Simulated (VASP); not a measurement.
# PbF$_{2}$: a changed input and its effect

System: PbF$_{2}$ (I4/mmm, 3 atoms in the cell).
Method of run A: DFT, plane waves, PAW, settings varied from a PBE run (VASP 6.6.1).

The structure was built on a prototype by a generator. The geometry comes from this level: r2SCAN (a point of a series of strains). 

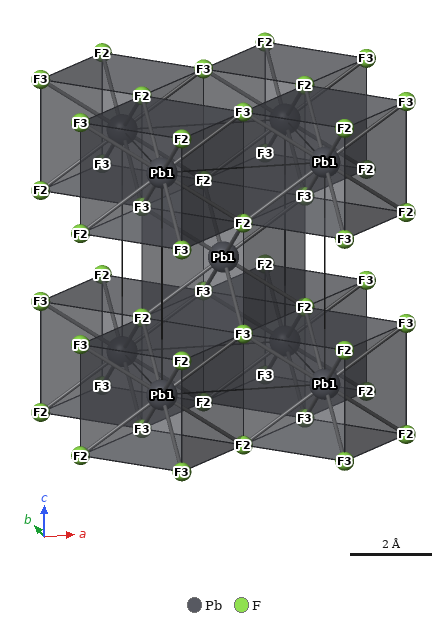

Fig. 1: The input geometry (polyhedral view of the cell 2 times as large as that of the calculation, set on its symmetry axes, seen slightly off an axis; polyhedra are completed across the faces of the cell; atoms are numbered from 1 in the order of the input). An atom can appear more than once, as a periodic image.

### INCAR, run A
```
ENCUT = 520.000000
SIGMA = 0.020000
EDIFF = 1.00e-07
GGA = PE
PREC = Accurate
IBRION = -1
ISIF = 2
ISMEAR = -1
NBANDS = 21
NELM = 120
NSW = 0
LASPH = .TRUE.
LCHARG = .FALSE.
LWAVE = .FALSE.
LREAL = .FALSE.
ISYM = 1
```

### KPOINTS, run A
```
KPOINTS created by Atomic Simulation Environment
0
Gamma
8 8 8
0 0 0
```

### POSCAR, run A
```
Pb F
 1.0000000000000000
     0.0000000000000000    2.9604388913999999    2.8745861635000001
     2.9604388913999999    0.0000000000000000    2.8745861635000001
     2.9604388913999999    2.9604388913999999    0.0000000000000000
 Pb  F
   1   2
Cartesian
  0.0000000000000000  0.0000000000000000  0.0000000000000000
  1.4802194457000000  1.4802194457000000  1.4372930817500003
  4.4406583371000004  4.4406583371000004  4.3118792452500010
```

Command:
```bash
mpirun -np 1 vasp_std
```

Hardware: 1 CPU thread, shared host.

### OSZICAR and lines of OUTCAR (run A)
```
N       E                     dE             d eps       ncg     rms          rms(c)
DAV:   1     0.301428601698E+03    0.30143E+03   -0.14828E+04  2499   0.154E+03
DAV:   2     0.117020333934E+02   -0.28973E+03   -0.27101E+03  2620   0.427E+02
DAV:   3    -0.153647775517E+02   -0.27067E+02   -0.26744E+02  2936   0.140E+02
DAV:   4    -0.161356766149E+02   -0.77090E+00   -0.77042E+00  2826   0.246E+01
DAV:   5    -0.161619136781E+02   -0.26237E-01   -0.26235E-01  3207   0.480E+00    0.795E+00
DAV:   6    -0.142858899703E+02    0.18760E+01   -0.84182E+00  3347   0.233E+01    0.256E+00
DAV:   7    -0.142891153355E+02   -0.32254E-02   -0.42795E-01  2633   0.403E+00    0.153E+00
DAV:   8    -0.142886773432E+02    0.43799E-03   -0.97109E-02  2633   0.351E+00    0.550E-01
DAV:   9    -0.142851071670E+02    0.35702E-02   -0.18516E-02  3364   0.108E+00    0.101E-01
DAV:  10    -0.142862113261E+02   -0.11042E-02   -0.13695E-03  2553   0.272E-01    0.300E-02
DAV:  11    -0.142862202325E+02   -0.89065E-05   -0.93681E-05  2877   0.831E-02    0.897E-03
DAV:  12    -0.142862279546E+02   -0.77221E-05   -0.14758E-05  2623   0.273E-02    0.265E-03
DAV:  13    -0.142862280216E+02   -0.66965E-07   -0.10989E-06  3181   0.806E-03    0.693E-04
DAV:  14    -0.142862280264E+02   -0.48285E-08   -0.32891E-08  2186   0.154E-03
   1 F= -.14286228E+02 E0= -.14286228E+02  d E =-.302711E-11
[... from OUTCAR:]
   NELECT =      28.0000    total number of electrons
 E-fermi :   2.8003
  free  energy   TOTEN  =       -14.2862280264 eV
  energy  without entropy=      -14.2862280264  energy(sigma->0) =      -14.28622803
```

The input of run B differs as follows (lines with − go, lines with + come):
```diff
-NBANDS = 21
-NELM = 120
-ISYM = 1
+NBANDS = 26
+IVDW = 20
+NELM = 56
```

How does run B compare with run A?

The total energies belong to different models, so their difference says nothing on which is more stable or more accurate. The pressure goes from 5.24 to 4.89 GPa. The dispersion correction adds attraction between all atoms, which pulls the cell inwards and lowers the pressure. The number of SCF iterations is the same.

### OSZICAR and lines of OUTCAR (run B)
```
N       E                     dE             d eps       ncg     rms          rms(c)
DAV:   1     0.293161827358E+03    0.29316E+03   -0.14011E+04  3134   0.123E+03
DAV:   2     0.100294905823E+02   -0.28313E+03   -0.25974E+03  3248   0.367E+02
DAV:   3    -0.154737877749E+02   -0.25503E+02   -0.25238E+02  3684   0.116E+02
DAV:   4    -0.161412534490E+02   -0.66747E+00   -0.66688E+00  3604   0.192E+01
DAV:   5    -0.161622412552E+02   -0.20988E-01   -0.20986E-01  4010   0.355E+00    0.795E+00
DAV:   6    -0.142880342460E+02    0.18742E+01   -0.70580E+00  4304   0.188E+01    0.255E+00
DAV:   7    -0.142900369647E+02   -0.20027E-02   -0.39932E-01  3354   0.331E+00    0.154E+00
DAV:   8    -0.142892840308E+02    0.75293E-03   -0.96793E-02  3246   0.287E+00    0.598E-01
DAV:   9    -0.142851165655E+02    0.41675E-02   -0.16078E-02  4220   0.881E-01    0.102E-01
DAV:  10    -0.142862265990E+02   -0.11100E-02   -0.13594E-03  3180   0.242E-01    0.350E-02
DAV:  11    -0.142862181547E+02    0.84443E-05   -0.90744E-05  3520   0.706E-02    0.884E-03
DAV:  12    -0.142862281140E+02   -0.99593E-05   -0.15896E-05  3214   0.214E-02    0.419E-03
DAV:  13    -0.142862280111E+02    0.10287E-06   -0.13025E-06  4232   0.966E-03    0.676E-04
DAV:  14    -0.142862280372E+02   -0.26055E-07   -0.14755E-07  3084   0.328E-03
   1 F= -.14706480E+02 E0= -.14706480E+02  d E =-.667280E-11
[... from OUTCAR:]
   NELECT =      28.0000    total number of electrons
 E-fermi :   2.7838
  external pressure =       48.90 kB  Pullay stress =        0.00 kB
  free  energy   TOTEN  =       -14.7064801924 eV
  energy  without entropy=      -14.7064801924  energy(sigma->0) =      -14.70648019
```

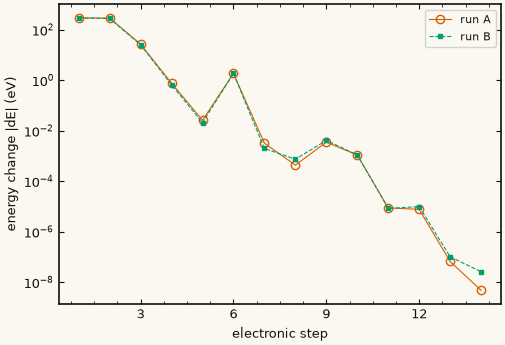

Fig. 2: Convergence of the two runs: energy change |dE| against the electronic step. Run A takes 14 steps in all, and run B takes 14.

### The two runs side by side

| quantity | run A | run B |
| --- | --- | --- |
| outcome | converged | converged |
| free energy per atom (eV) | −4.7621 | −4.9022 |
| gap on the mesh (eV) | 4.29 | 4.29 |
| pressure (GPa) | 5.24 | 4.89 |
| largest force (eV/Å) | 0.000 | 0.000 |
| SCF iterations | 14 | 14 |
| irreducible k-points | 59 | 59 |

For both runs: Spin–orbit coupling is left out, which matters for Pb. For run A: The cell is under a pressure of 5.2 GPa at this level, so it is not at its volume of zero pressure.

Time and hardware: of two timed runs behind this (inputs of 3 atoms), the shorter needed 34 s of wall time and the longer 60 s, on one MPI rank of Intel Xeon Platinum 8488C. The machines were shared with other jobs, which can slow a run.
